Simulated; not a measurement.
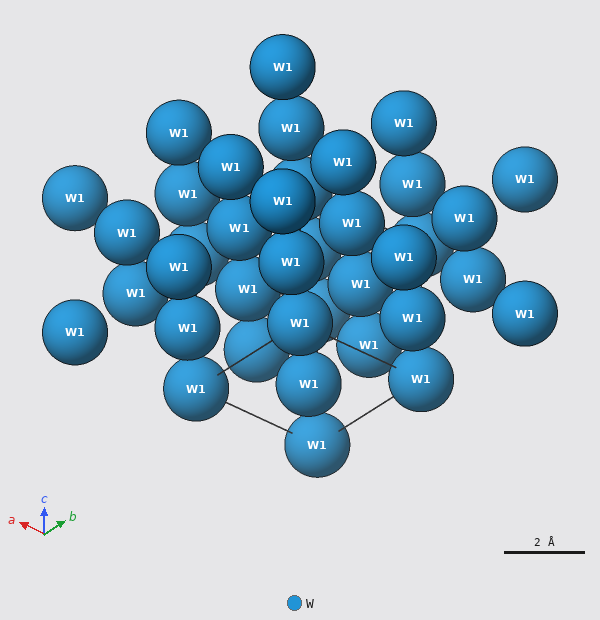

**Figure 1.** The structure as given in the input (spheres-only view of the cell 4 times as large as that of the calculation, set on its symmetry axes, repeated 2 × 2 × 1, seen at an oblique angle; atoms are numbered from 1 in the order of the input).

**Two runs on W**

System: W (1 atom in the cell).
Method of run A: DFT r2SCAN, scalar-relativistic, plane waves, PAW, no spin polarisation.

The structure was made by a generator; it need not be a known phase. Text and figures count atoms from 1; the logs count them from 0 in places.

## Input file, run A
```yaml
crystal:
  lattice:
    - [0.0, 2.0190628741, 2.0190628741]
    - [2.0190628741, 0.0, 2.0190628741]
    - [2.0190628741, 2.0190628741, 0.0]
  atoms:
    - { symbol: W, position: [0.0, 0.0, 0.0] }
basis:
  ecutwfc: 500
  ecutrho_ratio: 4
kpoints:
  mp_grid: { grid: [18, 18, 18] }
hamiltonian:
  xc: r2scan
scf:
  occupations: { method: gaussian, width: 0.05 }
output:
  forces: true
  stress: true
  eigenvalues: true
```

Hardware: 2 threads of an x86-64 CPU, shared host.

## Output, shortened to warnings, some set-up lines, iterations and results (run A)
```
Basis set: ecut = 500 eV, 411 PW (Γ), exchange–correlation on 96×96×96 points (64 copies of the dense FFT grid, shifted against one another)
Symmetry: 48 space group operations
k-points: 195 of 5832
Initial density: superposition of atomic densities (neutral atoms: chi_scale 0, normalization atom), corrected by the library's trained network
[...]
SCF iter   1: F=—  HF=-10396.726542 eV  |F-HF|=—  |Δ(HF+E_count)|=         —  Δρ=6.11e-3  dr2=2.98e-3  dr2_τ=4.18e-2  ethr=1.77e-3  ⟨swp⟩=5.5  Hψ=13005  notcnv=0
SCF iter   2: F=—  HF=-10396.738122 eV  |F-HF|=—  |Δ(HF+E_count)|=   1.16e-2  Δρ=2.96e-3  dr2=3.76e-4  dr2_τ=8.74e-5  ethr=2.13e-5  ⟨swp⟩=2.1  Hψ=5152  notcnv=0  defer=21
SCF iter   3: F=—  HF=-10396.738511 eV  |F-HF|=—  |Δ(HF+E_count)|=   3.88e-4  Δρ=9.51e-4  dr2=3.87e-5  dr2_τ=1.12e-5  ethr=2.69e-6  ⟨swp⟩=2.4  Hψ=2810  notcnv=0  defer=21
SCF iter   4: F=—  HF=-10396.738551 eV  |F-HF|=—  |Δ(HF+E_count)|=   4.01e-5  Δρ=4.21e-5  dr2=1.15e-7  dr2_τ=3.17e-8  ethr=2.77e-7  ⟨swp⟩=2.7  Hψ=3228  notcnv=0  defer=21
SCF iter   5: F=-10396.738551 eV  HF=-10396.738551 eV  |F-HF|=2.65e-9  |Δ(HF+E_count)|=   1.48e-7  Δρ=6.95e-6  dr2=2.52e-9  dr2_τ=1.98e-9  ethr=8.21e-10  ⟨swp⟩=2.1  Hψ=3353  …
SCF iter   6: F=-10396.738551 eV  HF=-10396.738551 eV  |F-HF|=5.46e-12  |Δ(HF+E_count)|=   3.36e-9  Δρ=3.81e-7  dr2=1.47e-11  dr2_τ=8.98e-12  ethr=1.80e-11  ⟨swp⟩=2.4  …
SCF 1 converged in 6 iterations: F = -10396.738551 eV  dr2 = 1.47e-11
SCF converged after 6 iterations
Free energy (F): -10396.738551 eV
Harris-Foulkes:  -10396.738551 eV  (|F-HF|=5.46e-12)
Internal energy: -10396.737193 eV  (E = F + TS)
E sigma→0 (E₀):  -10396.737872 eV
Entropy (-TS):   -0.001358 eV (-1.358 meV/atom)
Fermi energy:    21.064327 eV
--- Per-component energies (eV) ---
  E_band       = -107.528733
  E_kinetic    = 449.470300
  E_local      = -626.899739  (includes V_loc(G=0)·N_el)
  E_nonlocal   = 1.366199
  E_hartree    = 223.636445
  E_xc         = -248.409831
  E_vxc        = -259.084901  (∫ρ·V_xc dr)
  E_paw        = -8593.084593  (= ΣΔE_a)
  E_vpaw       = -133.080519  (= ΣTr[D̂ρ^β])
  E_aug_tail   = -0.000044  (compensation charges beyond the density's cutoff)
  E_vtau       = 13.427170  (kinetic-family band-sum trace: ∫τ·v_τ [+ j·A + Jᵃ·Aᵃ] dr)
  E_ewald      = -1602.227982
  E_core_change = -0.587949  (= ΣΔE_core)
  E_smearing   = -0.001358  (= −TS)
  E_closure    = 0.000000  (closes the sum)
  Σ components = -10396.738551   (vs F -10396.738551, Δ=0.00e0)
--- Forces (eV/Å), atoms counted from 1 ---
  atom   1  W     -0.00000000     0.00000000    -0.00000000
  max |Σ_I F_I| component: 3.49e-32 eV/Å
--- Stress (GPa, compression-positive) ---
       -4.633821      -0.000000       0.000000
        0.000000      -4.633821       0.000000
        0.000000      -0.000000      -4.633821
  P = ⅓ Tr σ = -4.6338 GPa (-46.338 kbar)
```

For run B the input was changed thus:
```diff
-    - [0.0, 2.0190628741, 2.0190628741]
-    - [2.0190628741, 0.0, 2.0190628741]
-    - [2.0190628741, 2.0190628741, 0.0]
+    - [0.0, 2.0085634052, 2.0085634052]
+    - [2.0085634052, 0.0, 2.0085634052]
+    - [2.0085634052, 2.0085634052, 0.0]
```

Predict how the results change.

With the same functional and potentials, run B lies 3.7 meV per atom lower. The pressure goes from −4.63 to 0.05 GPa. The volume per atom goes from 16.46 to 16.21 Å³. The cell is scaled evenly with the atoms at fixed fractional positions, so −ΔP/Δ ln V estimates the bulk modulus midway between the two volumes: about 300 GPa. The number of SCF iterations is the same.

## Output, shortened to warnings, some set-up lines, iterations and results (run B)
```
Basis set: ecut = 500 eV, 411 PW (Γ), exchange–correlation on 96×96×96 points (64 copies of the dense FFT grid, shifted against one another)
Symmetry: 48 space group operations
k-points: 195 of 5832
Initial density: superposition of atomic densities (neutral atoms: chi_scale 0, normalization atom), corrected by the library's trained network
[...]
SCF iter   1: F=—  HF=-10396.729121 eV  |F-HF|=—  |Δ(HF+E_count)|=         —  Δρ=6.27e-3  dr2=3.23e-3  dr2_τ=4.40e-2  ethr=1.77e-3  ⟨swp⟩=5.5  Hψ=12959  notcnv=0
SCF iter   2: F=—  HF=-10396.741808 eV  |F-HF|=—  |Δ(HF+E_count)|=   1.27e-2  Δρ=3.00e-3  dr2=3.80e-4  dr2_τ=9.04e-5  ethr=2.31e-5  ⟨swp⟩=2.1  Hψ=5146  notcnv=0  defer=22
SCF iter   3: F=—  HF=-10396.742204 eV  |F-HF|=—  |Δ(HF+E_count)|=   3.96e-4  Δρ=1.05e-3  dr2=4.68e-5  dr2_τ=1.30e-5  ethr=2.71e-6  ⟨swp⟩=2.3  Hψ=2768  notcnv=0  defer=22
SCF iter   4: F=—  HF=-10396.742252 eV  |F-HF|=—  |Δ(HF+E_count)|=   4.87e-5  Δρ=4.50e-5  dr2=1.46e-7  dr2_τ=3.70e-8  ethr=3.34e-7  ⟨swp⟩=2.7  Hψ=3255  notcnv=0  defer=22
SCF iter   5: F=-10396.742252 eV  HF=-10396.742252 eV  |F-HF|=3.13e-9  |Δ(HF+E_count)|=   1.49e-7  Δρ=7.51e-6  dr2=3.11e-9  dr2_τ=2.00e-9  ethr=1.04e-9  ⟨swp⟩=2.1  Hψ=3250  …
SCF iter   6: F=-10396.742252 eV  HF=-10396.742252 eV  |F-HF|=5.46e-12  |Δ(HF+E_count)|=   3.92e-9  Δρ=4.08e-7  dr2=1.30e-11  dr2_τ=1.12e-11  ethr=2.22e-11  ⟨swp⟩=2.4  …
SCF 1 converged in 6 iterations: F = -10396.742252 eV  dr2 = 1.30e-11
SCF converged after 6 iterations
Free energy (F): -10396.742252 eV
Harris-Foulkes:  -10396.742252 eV  (|F-HF|=5.46e-12)
Internal energy: -10396.740851 eV  (E = F + TS)
E sigma→0 (E₀):  -10396.741552 eV
Entropy (-TS):   -0.001402 eV (-1.402 meV/atom)
Fermi energy:    21.437176 eV
--- Per-component energies (eV) ---
  E_band       = -102.222033
  E_kinetic    = 450.253448
  E_local      = -616.072174  (includes V_loc(G=0)·N_el)
  E_nonlocal   = 1.433734
  E_hartree    = 220.676058
  E_xc         = -248.688536
  E_vxc        = -259.487794  (∫ρ·V_xc dr)
  E_paw        = -8593.151994  (= ΣΔE_a)
  E_vpaw       = -133.151187  (= ΣTr[D̂ρ^β])
  E_aug_tail   = -0.000048  (compensation charges beyond the density's cutoff)
  E_vtau       = 13.449945  (kinetic-family band-sum trace: ∫τ·v_τ [+ j·A + Jᵃ·Aᵃ] dr)
  E_ewald      = -1610.603392
  E_core_change = -0.587949  (= ΣΔE_core)
  E_smearing   = -0.001402  (= −TS)
  E_closure    = 0.000000  (closes the sum)
  Σ components = -10396.742252   (vs F -10396.742252, Δ=0.00e0)
--- Forces (eV/Å), atoms counted from 1 ---
  atom   1  W     -0.00000000     0.00000000    -0.00000000
  max |Σ_I F_I| component: 2.16e-32 eV/Å
--- Stress (GPa, compression-positive) ---
        0.050890       0.000000      -0.000000
       -0.000000       0.050890      -0.000000
        0.000000      -0.000000       0.050890
  P = ⅓ Tr σ = 0.0509 GPa (0.509 kbar)
```

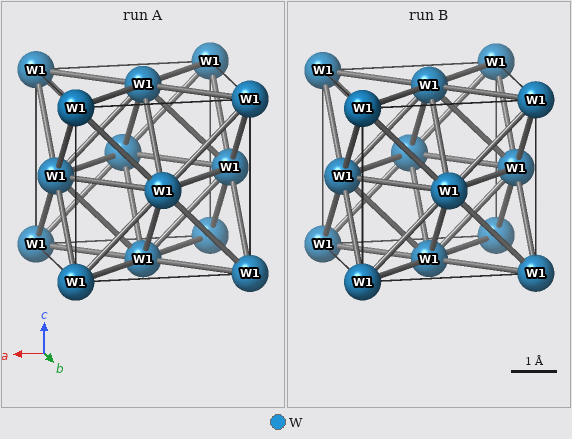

**Figure 2.** The two input geometries at one scale (ball-and-stick view of the cell 4 times as large as that of the calculation, set on its symmetry axes, seen at an oblique angle). No atom moves by more than 0.005 Å relative to the cell. The drawn cell changes as follows: a = b = c 4.038 → 4.017 Å (−0.5 %); the volume changes by −1.6 %. Among the contacts that change: W1–W1 2.855 → 2.841 Å.

## The two runs side by side

```csv
quantity,run A,run B
outcome,converged,converged
free energy per atom (eV),−10396.7386,−10396.7423
"energy per atom, smearing taken to zero (eV)",−10396.7379,−10396.7416
pressure (GPa),−4.63,0.05
volume per atom (Å³),16.46,16.21
largest force (eV/Å),0.000,0.000
SCF iterations,6,6
irreducible k-points,195,195
plane waves at Γ,411,411
wall time (shared host),1.2 s,1.2 s
```

For both runs: Spin–orbit coupling is left out, which matters for W.
